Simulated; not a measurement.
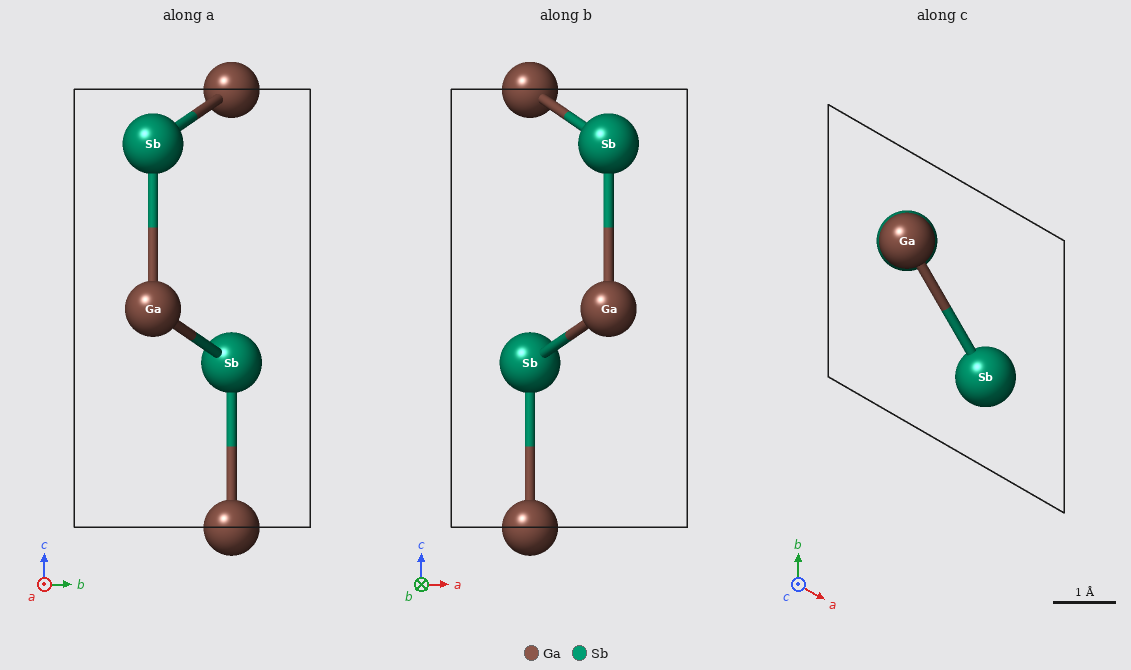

Crystal structure, ball-and-stick style, seen along the a axis, along the b axis and along the c axis. The outline marks the conventional unit cell.

Lattice parameters: a = 4.4265 Å, b = 4.4265 Å, c = 7.1200 Å, α = 90.000°, β = 90.000°, γ = 120.000°.

Q: Transcribe the picture into a CIF with its space group and independent sites, with free fractional coordinates to two decimals.

A:
```cif
data_structure
_symmetry_space_group_name_H-M 'P 63 m c'
_symmetry_Int_Tables_number 186
_cell_length_a 4.4265
_cell_length_b 4.4265
_cell_length_c 7.1200
_cell_angle_alpha 90.000
_cell_angle_beta 90.000
_cell_angle_gamma 120.000
_cell_volume 120.82
loop_
_atom_site_label
_atom_site_type_symbol
_atom_site_symmetry_multiplicity
_atom_site_Wyckoff_symbol
_atom_site_fract_x
_atom_site_fract_y
_atom_site_fract_z
_atom_site_occupancy
Ga1 Ga 2 b 0.3333 0.6667 0.00 1
Sb1 Sb 2 b 0.3333 0.6667 0.38 1
```

The structure was taken from a structure type filled with these elements by a generator (whether the compound takes this form wasn't checked). The cell was then strained or its atoms displaced on purpose. It went into a calculation with the program.

Cost: the HSE06 single point behind this (4 atoms in its input) took 2.4 min of wall time on 4 threads (processor not recorded). The program was a development build.
